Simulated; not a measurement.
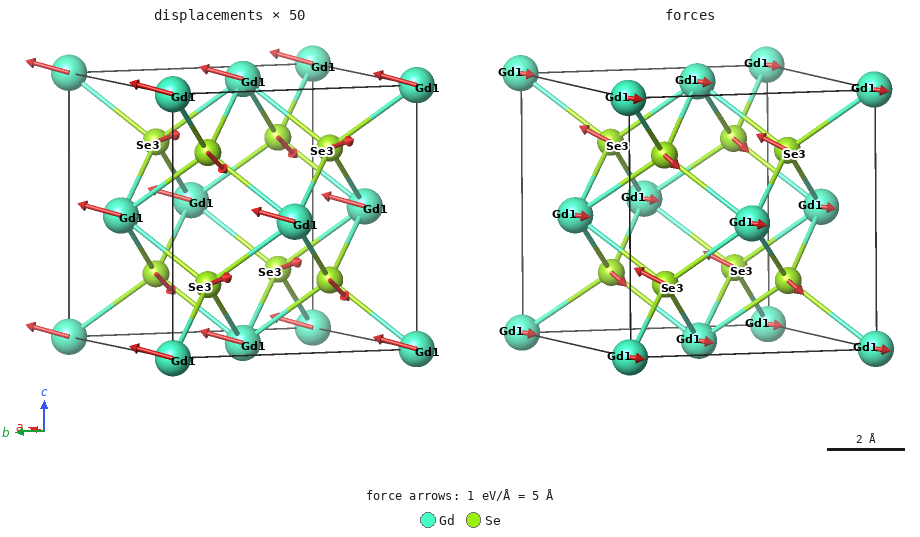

Left: crystalline GdSe$_{2}$ (built on the fluorite type), with red arrows for the displacements applied to it (without the part that the change of the cell carries along). Right: the displaced structure with the computed forces. Besides, the cell is strained by +2.2 % along [3 2 1], −0.4 % along [2 −3 1], −2.3 % roughly along [1 0 −3] (volume −0.5 %). A ball-and-stick model of the conventional cell (4 times the calculation's cell), seen from a free direction. Lengths and directions refer to the drawn axes.

Method: DFT PBE+U, scalar-relativistic, plane waves, PAW. Set-up: plane-wave cutoff 420 eV; k-point mesh 8 × 8 × 8; occupations gaussian; smearing width 0.05 eV; U Gd 6.0 eV; collinear spin.

> Where do the forces point?

Atoms are displaced by 0.02 Å relative to the cell: Gd 0.02 Å along [2 3 1]. No relaxation follows. Near-neighbour distances before and after: Gd–Se 2.999 → 2.957 to 3.080 Å. The space group (tolerance 0.01 Å) goes from Fm-3m (No. 225) to P1 (No. 1). Energy change: −1.4 meV per atom. The pressure goes from 0.0 to 0.3 GPa. The principal stresses (compression positive) are 2.1 GPa roughly along [2 −1 0], 1.1 GPa roughly along [1 3 0], −2.2 GPa roughly along c. The largest force is 0.19 eV/Å, on a Se atom. The absolute magnetisation stays at 7.25 μB per cell. The forces point partly back against the displacements (cosine −0.37).

Of two timed runs behind this (PBE+U single point; inputs of 3 atoms), the shorter took 12 s of wall time and the longer 2.7 min, on 2 threads of Arm Neoverse V2. Launch command: `dft run input.yaml --threads 2 --pin off --max-ram 2662MiB --backend cpu --events-out ev --progress --plain --runs-dir out`. The hosts were shared, and the program was a development build.
